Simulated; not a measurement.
Ga2O: several calculations on one system

**1. Vibrations**

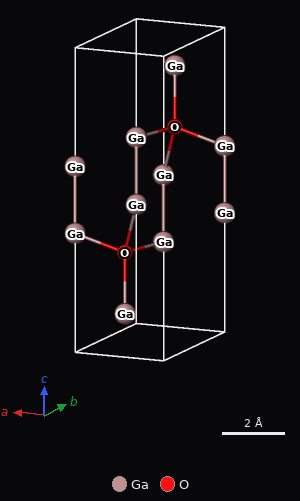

Normal modes of a crystal of Ga₂O (a generated structure) relaxed at 8 GPa, space group P-3m1 (No. 164), at the zone centre. A ball-and-stick model of the cell of the calculation, seen from a free direction.

Computed with an electronic-structure code, DFT PBEsol, scalar-relativistic, plane waves, PAW.

Input
```yaml
crystal:
  lattice:
    - [2.9305135521, 0.0, 0.0]
    - [-1.4652567761, 2.5378991823, 0.0]
    - [0.0, 0.0, 10.9435922678]
  atoms:
    - { symbol: Ga, position: [0.0, 0.0, 0.3900372497] }
    - { symbol: Ga, position: [0.0, 0.0, 0.6099627503] }
    - { symbol: Ga, position: [0.6666666667, 0.3333333333, 0.1036424274] }
    - { symbol: Ga, position: [0.3333333333, 0.6666666667, 0.8963575726] }
    - { symbol: O, position: [0.6666666667, 0.3333333333, 0.3048861929] }
    - { symbol: O, position: [0.3333333333, 0.6666666667, 0.6951138071] }
basis:
  ecutwfc: 420
kpoints:
  mp_grid: { grid: [12, 12, 4] }
hamiltonian:
  xc: pbesol
scf:
  occupations: { method: fermi_dirac, width: 0.15 }
output:
  eigenvalues: true
phonons:
  method: dfpt
  eigenvectors: true
```

Run as
```bash
dft run input.yaml --threads 2 --pin off --max-ram 7168MiB --backend cpu --events-out ev --progress --plain --runs-dir out
```

The frequencies depend somewhat on the k-mesh and the smearing.

**Give the spectrum at this point.**

The calculation's cell holds 6 atoms, so there are 15 optical modes, in 10 levels. The optical modes span 3E_g + 2E_u + 2A₂u + 3A₁g. No level is unstable.

| level | symmetry | frequency (cm⁻¹) | activity |
| --- | --- | --- | --- |
| 1 | E_g | 25 | Raman-active |
| 2 | E_u | 53 | infrared-active |
| 3 | E_g | 69 | Raman-active |
| 4 | A₂u | 125 | infrared-active |
| 5 | A₁g | 146 | Raman-active |
| 6 | A₁g | 224 | Raman-active |
| 7 | A₂u | 395 | infrared-active |
| 8 | E_g | 411 | Raman-active |
| 9 | A₁g | 422 | Raman-active |
| 10 | E_u | 424 | infrared-active |

In this calculation the crystal has no gap, so free carriers would screen its infrared response.

The modes drawn as arrows (one member of each degenerate set), 6 of the levels:

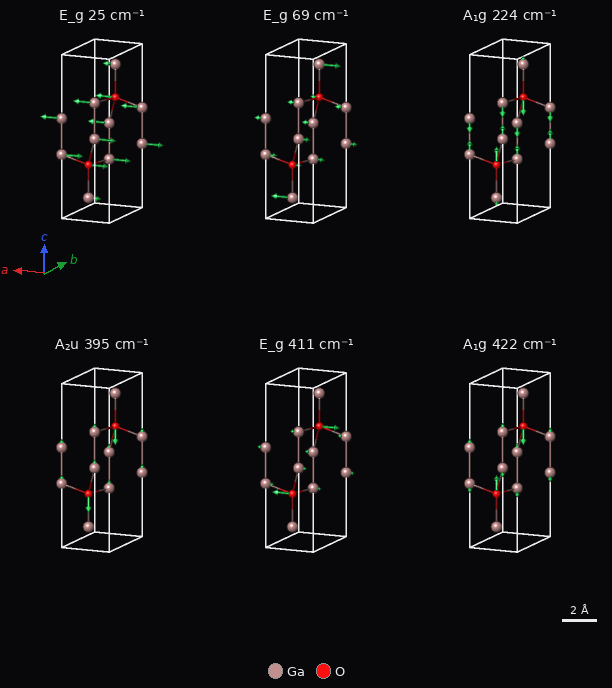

Limits of the set-up: without a dispersion correction the spacing of layers or molecules that only dispersion holds together is unreliable.

**2. Vibrations**

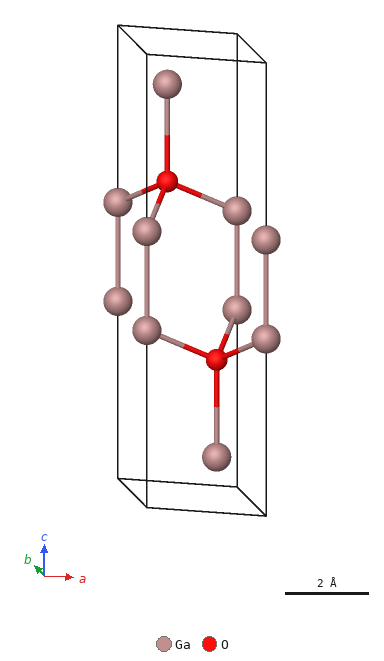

Lattice vibrations of solid Ga2O (a generated structure) at 0.98 times its rest volume, at the zone centre. A ball-and-stick model of the cell of the calculation, seen slightly off an axis.

Level of theory: DFT PBEsol, scalar-relativistic, plane waves, PAW.

Input
```yaml
crystal:
  lattice:
    - [3.0258623285, 0.0, 0.0]
    - [-1.5129311643, 2.6204736448, 0.0]
    - [0.0, 0.0, 11.3713846749]
  atoms:
    - { symbol: Ga, position: [0.0, 0.0, 0.3908503171] }
    - { symbol: Ga, position: [0.0, 0.0, 0.6091496829] }
    - { symbol: Ga, position: [0.6666666667, 0.3333333333, 0.1026111749] }
    - { symbol: Ga, position: [0.3333333333, 0.6666666667, 0.8973888251] }
    - { symbol: O, position: [0.6666666667, 0.3333333333, 0.3171028236] }
    - { symbol: O, position: [0.3333333333, 0.6666666667, 0.6828971764] }
basis:
  ecutwfc: 420
kpoints:
  mp_grid: { grid: [12, 12, 4] }
hamiltonian:
  xc: pbesol
scf:
  occupations: { method: fermi_dirac, width: 0.15 }
output:
  eigenvalues: true
phonons:
  method: dfpt
  eigenvectors: true
```

Command:
```bash
dft run input.yaml --threads 2 --pin off --max-ram 7168MiB --backend cpu --events-out ev --progress --plain --runs-dir out
```

The frequencies depend somewhat on the k-mesh and the smearing.

### Which optical modes does it have, at what frequencies, and is it stable there?

The calculation's cell holds 6 atoms, so there are 15 optical modes, in 10 levels. The optical modes span 2E_u + 3E_g + 2A₂u + 3A₁g. No level is unstable.

| level | symmetry | frequency (cm⁻¹) | activity |
| --- | --- | --- | --- |
| 1 | E_u | 44 | infrared-active |
| 2 | E_g | 50 | Raman-active |
| 3 | A₂u | 62 | infrared-active |
| 4 | E_g | 66 | Raman-active |
| 5 | A₁g | 108 | Raman-active |
| 6 | A₁g | 182 | Raman-active |
| 7 | A₂u | 374 | infrared-active |
| 8 | A₁g | 390 | Raman-active |
| 9 | E_g | 423 | Raman-active |
| 10 | E_u | 430 | infrared-active |

In this calculation the crystal has no gap, so free carriers would screen its infrared response.

The modes drawn as arrows (one member of each degenerate set), 6 of the levels:

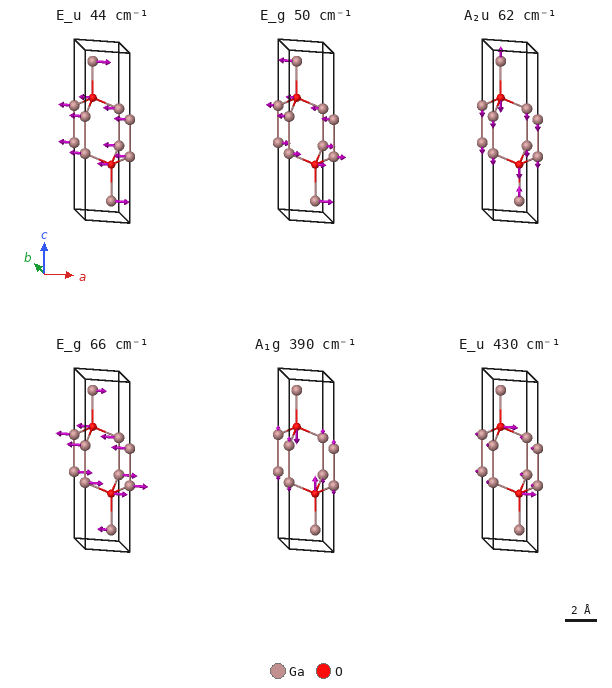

Limits of the set-up: without a dispersion correction the spacing of layers or molecules that only dispersion holds together is unreliable.

**3. One mode**

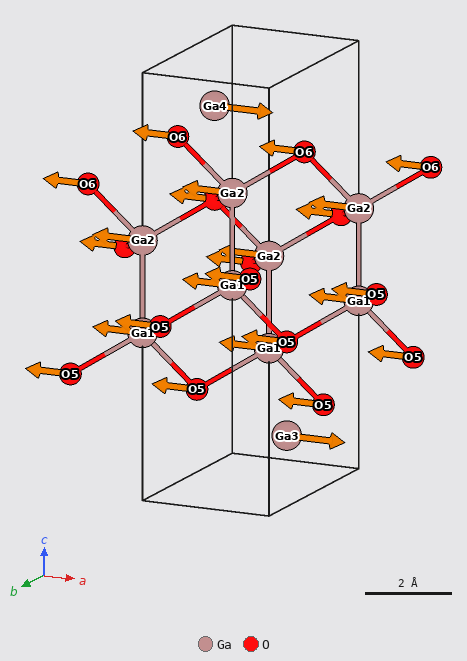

One vibrational mode of solid Ga2O (a generated structure) at the zone centre. The orange arrows are the displacements of the atoms (eigenvector over the root of the mass), of arbitrary overall length and sign. The picture is a ball-and-stick view of the cell of the calculation, seen from a free direction.

Method: DFT PBEsol, scalar-relativistic, plane waves, PAW.

Input
```yaml
crystal:
  lattice:
    - [3.0335953153, 0.0, 0.0]
    - [-1.5167976577, 2.6271706078, 0.0]
    - [0.0, 0.0, 11.5443720463]
  atoms:
    - { symbol: Ga, position: [0.0, 0.0, 0.3920579641] }
    - { symbol: Ga, position: [0.0, 0.0, 0.6079420359] }
    - { symbol: Ga, position: [0.6666666667, 0.3333333333, 0.1020915016] }
    - { symbol: Ga, position: [0.3333333333, 0.6666666667, 0.8979084984] }
    - { symbol: O, position: [0.6666666667, 0.3333333333, 0.3209844182] }
    - { symbol: O, position: [0.3333333333, 0.6666666667, 0.6790155818] }
basis:
  ecutwfc: 420
kpoints:
  mp_grid: { grid: [12, 12, 4] }
hamiltonian:
  xc: pbesol
scf:
  occupations: { method: fermi_dirac, width: 0.15 }
output:
  eigenvalues: true
phonons:
  method: dfpt
  eigenvectors: true
```

Command:
```bash
dft run input.yaml --threads 2 --pin off --max-ram 7168MiB --backend cpu --events-out ev --progress --plain --runs-dir out
```

The frequencies depend somewhat on the k-mesh and the smearing.

> What mode is this, and where does it lie in the spectrum?

This is the E_u mode (doubly degenerate; one member of the set is drawn) at 40 cm⁻¹, the lowest optical level, infrared-active by symmetry. The Ga (2d) sublattice moves against the Ga (2c) and O sublattices, along a; the kinetic energy is shared as Ga 92 %, O 8 %. In this calculation the crystal has no gap, so free carriers would screen its infrared response.

Limits of the set-up: without a dispersion correction the spacing of layers or molecules that only dispersion holds together is unreliable.

**4. Softest mode**

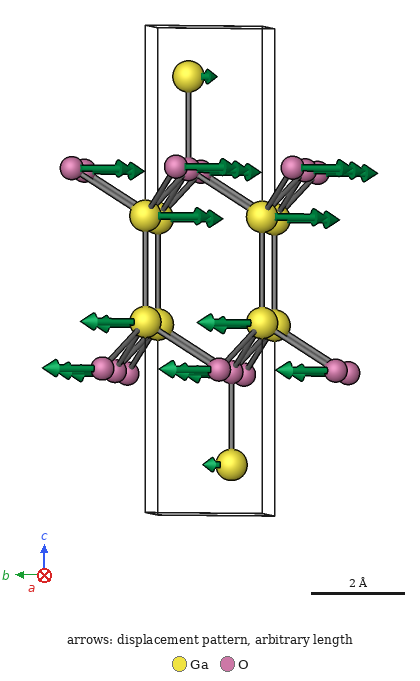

The lowest optical mode of a crystal of Ga$_{2}$O (a generated structure) relaxed at 25 GPa, space group P-3m1 (No. 164), at the zone centre. Displacements are drawn as green arrows; their common scale and sign are arbitrary. A ball-and-stick model of the cell of the calculation, seen from a free direction.

Theory: DFT PBEsol, scalar-relativistic, plane waves, PAW. Settings: plane-wave cutoff 420 eV; k-point mesh 12 × 12 × 4; occupations fermi dirac; smearing width 0.15 eV; target pressure 25 GPa; no spin polarisation.

The frequencies depend somewhat on the k-mesh and the smearing.

> Is the structure stable against all modes at this point?

No. This is the E_g mode (doubly degenerate; one member of the set is drawn) at 43i cm⁻¹, the lowest optical level, Raman-active by symmetry. All motion is along b; atoms of one kind move against one another, with no net shift of any sublattice; the Ga–Ga, Ga–O bond lengths don't change to first order, so for these it is a bending, tilting or sliding motion; the kinetic energy is shared as Ga 84 %, O 16 %. The frequency is imaginary, so the structure is unstable against this distortion. Freezing in the drawn pattern lowers the space group from P-3m1 to P-1 (No. 2).

Limits of the set-up: without a dispersion correction the spacing of layers or molecules that only dispersion holds together is unreliable.

Time and hardware: 4 timed runs behind this (PBEsol phonon) needed 1.9 to 6.9 min of wall time each, on 2 threads of Intel Xeon 6975P-C (Granite Rapids) or Intel Xeon at 2.5 GHz (Skylake/Cascade Lake). The hosts were shared, and the program was a development build.
